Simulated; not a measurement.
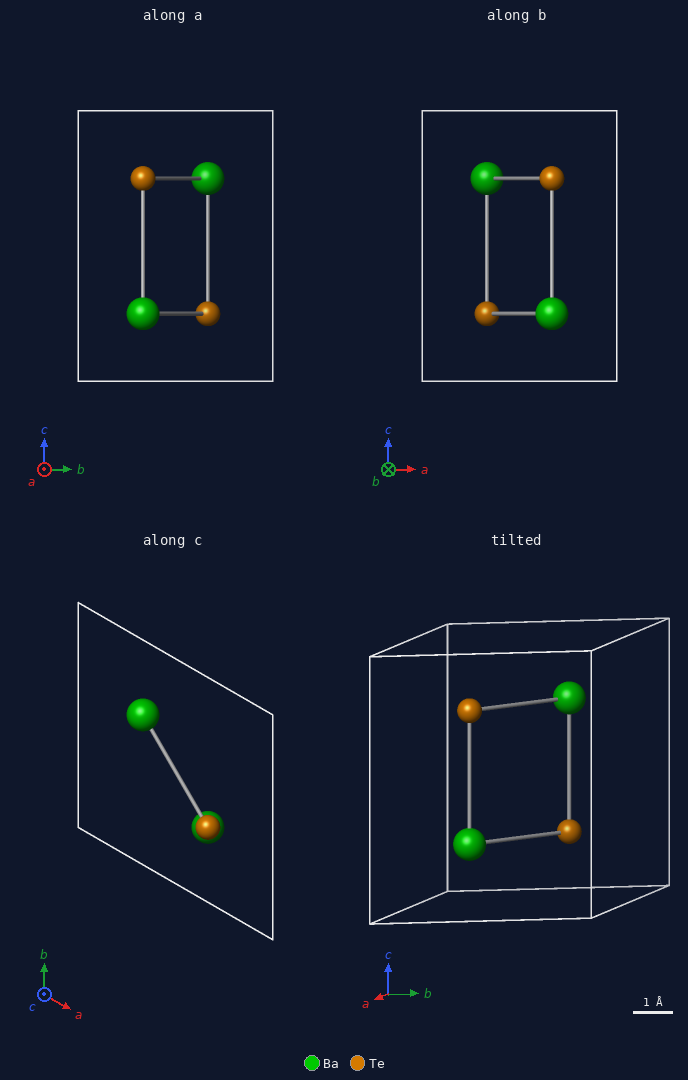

We look at a ball-and-stick model of the crystal along the a axis, along the b axis, along the c axis and slightly off an axis. The wireframe shows the conventional unit cell.

Lattice parameters: a = 5.8462 Å, b = 5.8462 Å, c = 7.0354 Å, α = 90.000°, β = 90.000°, γ = 120.000°.

**Express the structure as a CIF with its space group and independent sites.**

```cif
data_structure
_symmetry_space_group_name_H-M 'P 63/m m c'
_symmetry_Int_Tables_number 194
_cell_length_a 5.8462
_cell_length_b 5.8462
_cell_length_c 7.0354
_cell_angle_alpha 90.000
_cell_angle_beta 90.000
_cell_angle_gamma 120.000
_cell_volume 208.24
loop_
_atom_site_label
_atom_site_type_symbol
_atom_site_symmetry_multiplicity
_atom_site_Wyckoff_symbol
_atom_site_fract_x
_atom_site_fract_y
_atom_site_fract_z
_atom_site_occupancy
Ba1 Ba 2 d 0.3333 0.6667 0.7500 1
Te1 Te 2 c 0.3333 0.6667 0.2500 1
```

It derives from a structure type filled with these elements by a generator (whether the compound takes this form wasn't checked). The cell was then strained or its atoms displaced on purpose. The program was used for an electronic-structure calculation on it.

The r2SCAN single point behind this (4 atoms in its input) needed 8.3 s of wall time on 4 threads (processor not recorded). The program was a development build.
